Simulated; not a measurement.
Ti (P6/mmm, No. 191): the geometry given to an electronic-structure calculation, possibly off equilibrium; the starting structure was generated, so it need not be a known form of this composition.

```xyz
3
Lattice="4.6051 0.0000 0.0000 -2.3026 3.9881 0.0000 0.0000 0.0000 2.8012" Properties=species:S:1:pos:R:3 pbc="T T T"
Ti    0.0000    0.0000    0.0000
Ti    0.0000    2.6588    1.4006
Ti    2.3026    1.3294    1.4006
```

What will a Z-contrast image along [210] show? The image is simulated as a sum over atoms of Z^1.6, blurred by a 0.80 Å probe (no channelling). The display is stretched by a gamma of 0.65; percentages refer to the linear signal. Shot noise was added.

Answer. The columns repeat on a rectangular net of 2.30 × 2.80 Å (plane group p2mm). The brightest columns hold 2 Ti per repeat; in falling brightness follow 1 Ti (about 50 %). Brightness is counted from the darkest point of the image. The closest visible columns (Ti and Ti) are 1.40 Å apart in projection. Along the beam the structure repeats every 7.98 Å (by the cell; the image doesn't show it).

```tsv
column	atoms along the beam per repeat	peak brightness
Ti	2 Ti	100 %
Ti	1 Ti	50 %
```

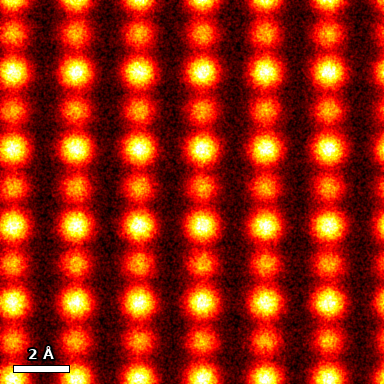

The simulated image.

Run time: a run of the calculation behind this (3 atoms in its input) took 3 min (wall time) on 2 threads of Intel Xeon Platinum 8259CL (Skylake/Cascade Lake), with a peak memory of 1.3 GiB. The host was shared, so the time is rough. The program was a development build.
